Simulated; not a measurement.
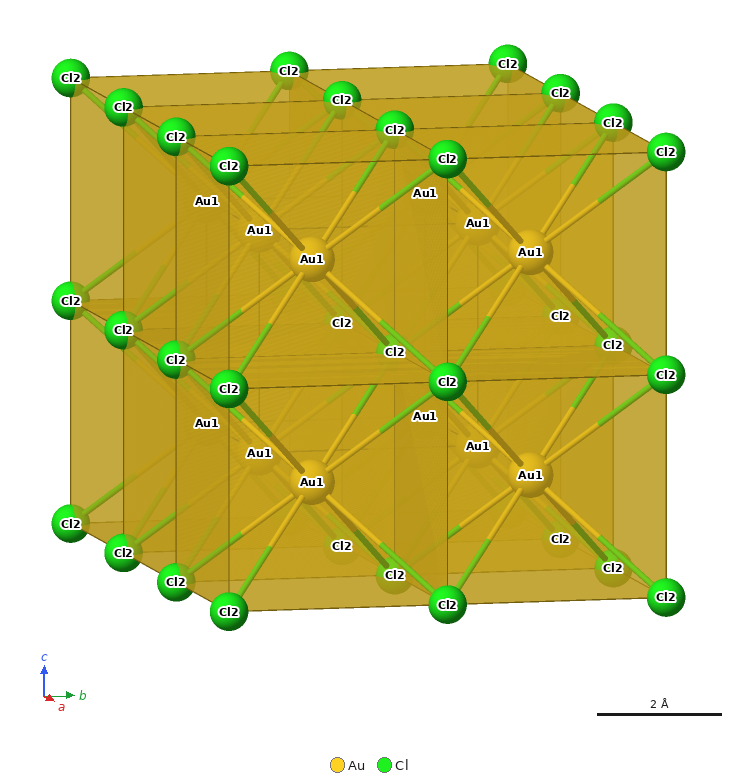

Figure 1. The input geometry of run A (polyhedral view of the cell of the calculation, repeated 2 × 1 × 1, seen slightly off an axis; polyhedra are completed across the faces of the cell; atoms are numbered from 1 in the order of the input).

## What a change does: single-point calculation on AuCl

System: AuCl (Pm-3m, 2 atoms in the cell).
Method of run A: DFT LDA, scalar-relativistic, plane waves, PAW, no spin polarisation.

Text and figures count atoms from 1; the logs count them from 0 in places.

### Input file, run A
```yaml
crystal:
  lattice:
    - [3.6494310515, 0.0, 0.0]
    - [0.0, 3.6494310515, 0.0]
    - [0.0, 0.0, 3.6494310515]
  atoms:
    - { symbol: Au, position: [0.0, 0.0, 0.0] }
    - { symbol: Cl, position: [0.5, 0.5, 0.5] }
basis:
  ecutwfc: 420
kpoints:
  mp_grid: { grid: [6, 6, 6] }
hamiltonian:
  xc: lda
scf:
  occupations: { method: gaussian, width: 0.05 }
output:
  forces: true
  stress: true
  eigenvalues: true
```

Command:
```bash
dft run input.yaml --threads 1 --pin off --max-ram 1228MiB --backend cpu --events-out ev --progress --plain --runs-dir out
```

Hardware: 1 thread of Intel Xeon (Granite Rapids), 64 GiB of memory available, shared host.

### Output, shortened to warnings, some set-up lines, iterations and results (run A)
```
Basis set: ecut = 420 eV, 949 PW (Γ)
Symmetry: 48 space group operations
k-points: 20 of 216
Initial density: superposition of atomic densities (neutral atoms: chi_scale 0, normalization atom), corrected by the library's trained network
[...]
SCF iter   1: F=—  HF=-13907.547953 eV  |F-HF|=—  |Δ(HF+E_count)|=         —  Δρ=8.39e-3  dr2=3.93e-2  ethr=1.77e-3  ⟨swp⟩=5.5  Hψ=1583  notcnv=0
SCF iter   2: F=—  HF=-13907.538268 eV  |F-HF|=—  |Δ(HF+E_count)|=   9.69e-3  Δρ=3.81e-3  dr2=6.16e-3  ethr=1.51e-4  ⟨swp⟩=1.6  Hψ=518  notcnv=0
SCF iter   3: F=—  HF=-13907.536438 eV  |F-HF|=—  |Δ(HF+E_count)|=   1.83e-3  Δρ=9.15e-4  dr2=2.84e-4  ethr=2.37e-5  ⟨swp⟩=1.5  Hψ=422  notcnv=0
SCF iter   4: F=—  HF=-13907.536377 eV  |F-HF|=—  |Δ(HF+E_count)|=   6.14e-5  Δρ=1.75e-4  dr2=1.12e-5  ethr=1.09e-6  ⟨swp⟩=1.6  Hψ=507  notcnv=0
SCF iter   5: F=—  HF=-13907.536374 eV  |F-HF|=—  |Δ(HF+E_count)|=   2.67e-6  Δρ=6.13e-5  dr2=1.66e-6  ethr=4.29e-8  ⟨swp⟩=2.8  Hψ=622  notcnv=0
SCF iter   6: F=-13907.536374 eV  HF=-13907.536374 eV  |F-HF|=2.66e-9  |Δ(HF+E_count)|=   2.32e-7  Δρ=1.34e-5  dr2=7.47e-8  ethr=3.85e-10  ⟨swp⟩=3.1  Hψ=1385  notcnv=0
SCF 1 converged in 6 iterations: F = -13907.536374 eV  dr2 = 7.47e-8
SCF converged after 6 iterations
Free energy (F): -13907.536374 eV
Harris-Foulkes:  -13907.536374 eV  (|F-HF|=2.66e-9)
Internal energy: -13907.533895 eV  (E = F + TS)
E sigma→0 (E₀):  -13907.535134 eV
Entropy (-TS):   -0.002480 eV (-1.240 meV/atom)
Fermi energy:    6.701872 eV
--- Per-component energies (eV) ---
  E_band       = -416.742132
  E_kinetic    = 761.071552
  E_local      = -2847.241675  (includes V_loc(G=0)·N_el)
  E_nonlocal   = 115.874958
  E_hartree    = 1155.232338
  E_xc         = -326.547248
  E_vxc        = -388.489570  (∫ρ·V_xc dr)
  E_paw        = -10050.783311  (= ΣΔE_a)
  E_vpaw       = -368.431504  (= ΣTr[D̂ρ^β])
  E_aug_tail   = 0.001376  (compensation charges beyond the density's cutoff)
  E_ewald      = -2715.855094
  E_core_change = 0.713209  (= ΣΔE_core)
  E_smearing   = -0.002480  (= −TS)
  E_closure    = -0.000000  (closes the sum)
  Σ components = -13907.536374   (vs F -13907.536374, Δ=0.00e0)
--- Forces (eV/Å), atoms counted from 1 ---
  atom   1  Au    -0.00000000    -0.00000000     0.00000000
  atom   2  Cl     0.00000000    -0.00000000     0.00000000
  max |Σ_I F_I| component: 1.22e-29 eV/Å
--- Stress (GPa, compression-positive) ---
      -12.594005      -0.000000       0.000000
       -0.000000     -12.594005       0.000000
        0.000000       0.000000     -12.594005
  P = ⅓ Tr σ = -12.5940 GPa (-125.940 kbar)
```

The input of run B differs as follows (lines with − go, lines with + come):
```diff
-    - [3.6494310515, 0.0, 0.0]
-    - [0.0, 3.6494310515, 0.0]
-    - [0.0, 0.0, 3.6494310515]
+    - [3.2933951881, 0.0, 0.0]
+    - [0.0, 3.2933951881, 0.0]
+    - [0.0, 0.0, 3.2933951881]
```

What does this change do to the results?

With the same functional and potentials, run B lies 359.7 meV per atom lower. The pressure goes from −12.59 to −0.27 GPa. The volume per atom goes from 24.30 to 17.86 Å³. The number of SCF iterations is the same. The plane waves at Γ go from 949 to 739.

### Output, shortened to warnings, some set-up lines, iterations and results (run B)
```
Basis set: ecut = 420 eV, 739 PW (Γ)
Symmetry: 48 space group operations
k-points: 20 of 216
Initial density: superposition of atomic densities (neutral atoms: chi_scale 0, normalization atom), corrected by the library's trained network
[...]
SCF iter   1: F=—  HF=-13908.258845 eV  |F-HF|=—  |Δ(HF+E_count)|=         —  Δρ=7.95e-3  dr2=1.08e-2  ethr=1.77e-3  ⟨swp⟩=5.6  Hψ=1634  notcnv=0
SCF iter   2: F=—  HF=-13908.256352 eV  |F-HF|=—  |Δ(HF+E_count)|=   2.49e-3  Δρ=3.42e-3  dr2=1.43e-3  ethr=4.17e-5  ⟨swp⟩=2.0  Hψ=627  notcnv=0
SCF iter   3: F=—  HF=-13908.255842 eV  |F-HF|=—  |Δ(HF+E_count)|=   5.10e-4  Δρ=5.56e-4  dr2=4.18e-5  ethr=5.48e-6  ⟨swp⟩=1.0  Hψ=340  notcnv=0
SCF iter   4: F=—  HF=-13908.255835 eV  |F-HF|=—  |Δ(HF+E_count)|=   6.76e-6  Δρ=4.74e-5  dr2=4.90e-7  ethr=1.61e-7  ⟨swp⟩=2.8  Hψ=555  notcnv=0
SCF iter   5: F=-13908.255835 eV  HF=-13908.255835 eV  |F-HF|=3.05e-9  |Δ(HF+E_count)|=   5.81e-8  Δρ=1.01e-5  dr2=1.26e-8  ethr=1.88e-9  ⟨swp⟩=2.1  Hψ=460  notcnv=0
SCF iter   6: F=-13908.255835 eV  HF=-13908.255835 eV  |F-HF|=3.02e-10  |Δ(HF+E_count)|=  3.64e-10  Δρ=1.43e-6  dr2=4.49e-10  ethr=4.83e-11  ⟨swp⟩=1.9  Hψ=1027  notcnv=0
SCF 1 converged in 6 iterations: F = -13908.255835 eV  dr2 = 4.49e-10
SCF converged after 6 iterations
Free energy (F): -13908.255835 eV
Harris-Foulkes:  -13908.255835 eV  (|F-HF|=3.02e-10)
Internal energy: -13908.253622 eV  (E = F + TS)
E sigma→0 (E₀):  -13908.254729 eV
Entropy (-TS):   -0.002213 eV (-1.107 meV/atom)
Fermi energy:    12.431496 eV
--- Per-component energies (eV) ---
  E_band       = -298.334950
  E_kinetic    = 767.255336
  E_local      = -2382.732803  (includes V_loc(G=0)·N_el)
  E_nonlocal   = 115.402079
  E_hartree    = 981.753631
  E_xc         = -330.832474
  E_vxc        = -394.079990  (∫ρ·V_xc dr)
  E_paw        = -10050.358582  (= ΣΔE_a)
  E_vpaw       = -367.689282  (= ΣTr[D̂ρ^β])
  E_aug_tail   = 0.001374  (compensation charges beyond the density's cutoff)
  E_ewald      = -3009.455393
  E_core_change = 0.713209  (= ΣΔE_core)
  E_smearing   = -0.002213  (= −TS)
  E_closure    = 0.000000  (closes the sum)
  Σ components = -13908.255835   (vs F -13908.255835, Δ=0.00e0)
--- Forces (eV/Å), atoms counted from 1 ---
  atom   1  Au    -0.00000000     0.00000000    -0.00000000
  atom   2  Cl     0.00000000    -0.00000000    -0.00000000
  max |Σ_I F_I| component: 5.92e-31 eV/Å
--- Stress (GPa, compression-positive) ---
       -0.271686       0.000000       0.000000
       -0.000000      -0.271686       0.000000
        0.000000       0.000000      -0.271686
  P = ⅓ Tr σ = -0.2717 GPa (-2.717 kbar)
```

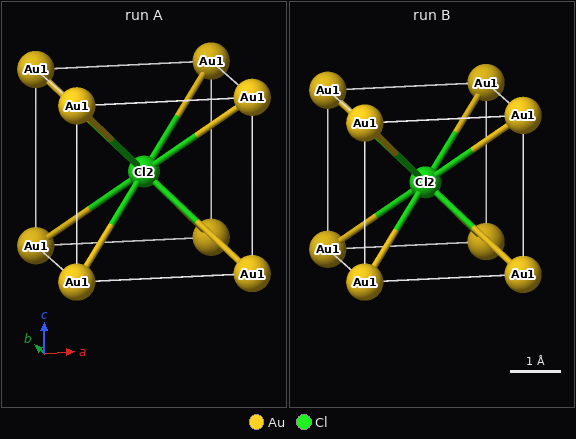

Figure 2. The two input geometries at one scale (ball-and-stick view of the cell of the calculation, seen slightly off an axis). No atom moves by more than 0.005 Å relative to the cell. The volume changes by −26.5 %, with a = b = c 3.649 → 3.293 Å (−9.8 %). Among the contacts that change: Au1–Cl2 3.160 → 2.852 Å.

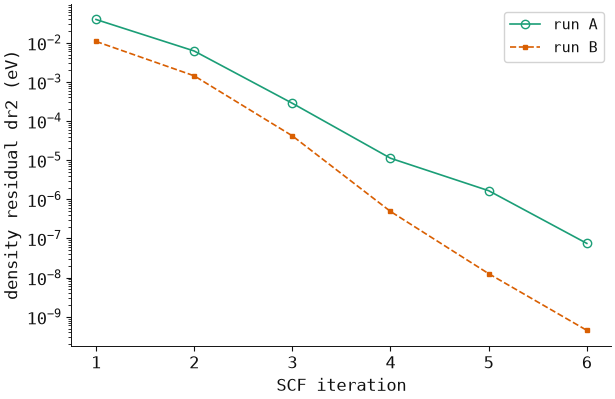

Figure 3. Convergence of the two runs: density residual dr2 against the SCF iteration. Run A takes 6 iterations in all, and run B takes 6.

### The two runs side by side

```csv
quantity,run A,run B
outcome,converged,converged
free energy per atom (eV),−6953.7682,−6954.1279
"energy per atom, smearing taken to zero (eV)",−6953.7676,−6954.1274
gap on the mesh (eV),0.00,0.00
pressure (GPa),−12.59,−0.27
volume per atom (Å³),24.30,17.86
largest force (eV/Å),0.000,0.000
SCF iterations,6,6
irreducible k-points,20,20
plane waves at Γ,949,739
wall time (shared host),0.8 s,0.51 s
```

For both runs: Spin–orbit coupling is left out, which matters for Au. For run A: The cell is under a tension of 12.6 GPa at this level, so it is not at its volume of zero pressure.
